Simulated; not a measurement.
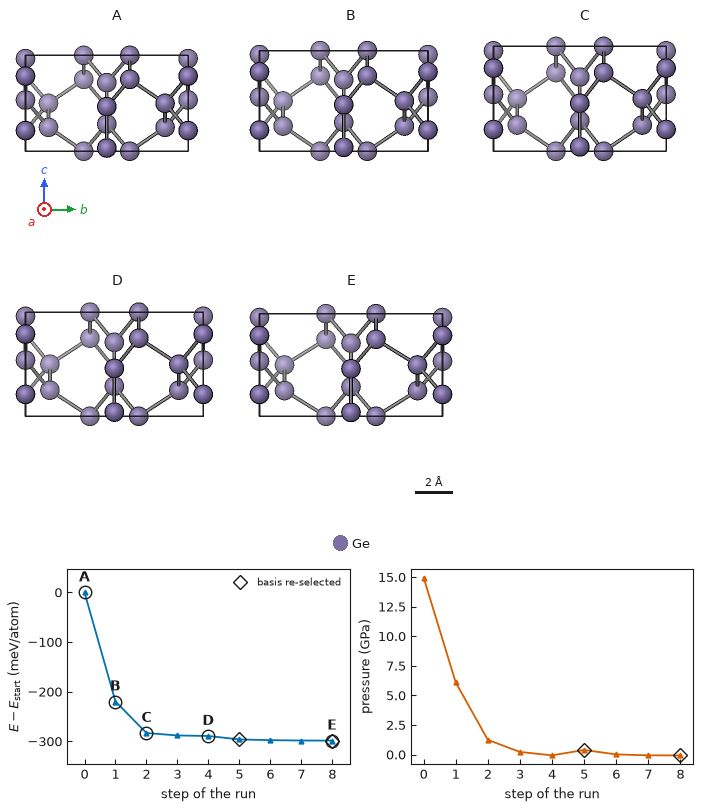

Frames of a relaxation of crystalline Ge (a generated structure, set up in I4_122) (coarse preliminary run), marked on the history of the run. Style: ball-and-stick. Shown: the conventional cell (2 times the calculation's cell), along the a axis. Lengths and directions refer to the drawn axes.

Theory: DFT PBE, scalar-relativistic, plane waves, PAW.

The input:
```yaml
crystal:
  lattice:
    - [-4.4217645, 4.4217645, 2.60865693]
    - [4.4217645, -4.4217645, 2.60865693]
    - [4.4217645, 4.4217645, -2.60865693]
  atoms:
    - { symbol: Ge, position: [0.78413379, 0.78413379, 0.0] }
    - { symbol: Ge, position: [0.53413379, 0.03413379, 0.5] }
    - { symbol: Ge, position: [0.64157299, 0.64157299, 0.28314599] }
    - { symbol: Ge, position: [0.35842701, 0.35842701, 0.71685401] }
    - { symbol: Ge, position: [0.39157299, 0.60842701, 0.5] }
    - { symbol: Ge, position: [0.10842701, 0.89157299, 0.5] }
    - { symbol: Ge, position: [0.21586621, 0.21586621, 0.0] }
    - { symbol: Ge, position: [0.96586621, 0.46586621, 0.5] }
basis:
  ecutwfc: 420
kpoints:
  mp_grid: { grid: [4, 4, 4] }
hamiltonian:
  xc: pbe
scf:
  occupations: { method: gaussian, width: 0.1 }
  lower_state_search: "off"
output:
  forces: true
  stress: true
  eigenvalues: true
relax:
  adjacent_minimum: "off"
  f_tol: 0.04
  max_steps: 70
  cell: { stress_tol: 0.4 }
```

Launched with:
```bash
dft run input.yaml --threads 1 --pin off --max-ram 2560MiB --backend cpu --events-out ev --progress --plain --runs-dir out
```

What happens along the run?

The largest moves relative to the cell, 0.070 Å, are those of Ge3, Ge4, Ge5 and Ge6. Ge4 goes along [1 1 0]. The volume changes by +35.5 %, with a = b 8.844 → 9.954 Å (+12.6 %), c 5.217 → 5.579 Å (+6.9 %). Some distances before and after: Ge3–Ge5 2.319 → 2.653 Å, Ge1–Ge3 2.309 → 2.503 Å, Ge1–Ge7 2.252 → 2.375 Å. Bond angles that change, for instance: Ge5–Ge4–Ge6 108.4° → 106.0°, Ge1–Ge4–Ge5 95.0° → 97.2°. The space group stays I4_122 (No. 98). The energy falls by 298 meV per atom in 6 accepted moves (8 points after the start). The largest force component goes from 0.93 to 0.035 eV/Å. The pressure goes from 14.96 to −0.07 GPa. At 2 points the geometry stayed and the basis and grid were re-selected for the new cell (energy shift of 6.9 meV per atom at most each time). The run took 5.2 min on 1 thread of Arm Neoverse N1 (shared host), peak memory 0.61 GiB. Energy changes below include the shifts from bases selected anew. From step 0 to 1: Ge atoms move most (0.03 Å), volume +12.7 %, energy −220 meV per atom. From step 1 to 2: Ge atoms move most (0.03 Å), volume +9.3 %, energy −63.5 meV per atom. From step 2 to 4: volume +5.3 %, energy −6.0 meV per atom. From step 4 to 8: volume +4.4 %, energy −9.3 meV per atom.
